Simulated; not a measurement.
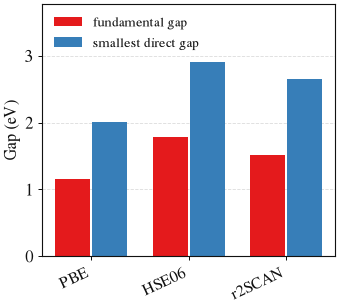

Gaps of AlAs, space group R3m (No. 160), 2 atoms in the cell, zincblende type, shear (111) strain −3.5%, at several levels of theory on one cell (plane waves and PAW; edges over the mesh and the special points).

Question: How does the gap depend on the level, and does its kind change?

Answer: In rising order: PBE 1.16 eV, r2SCAN 1.51 eV and HSE06 1.79 eV. It is indirect at every level.

Cost: 3 timed runs behind this (inputs of 2 atoms) needed 1.3 to 30 s of wall time each, on 4 threads (processor not recorded). The program was a development build.
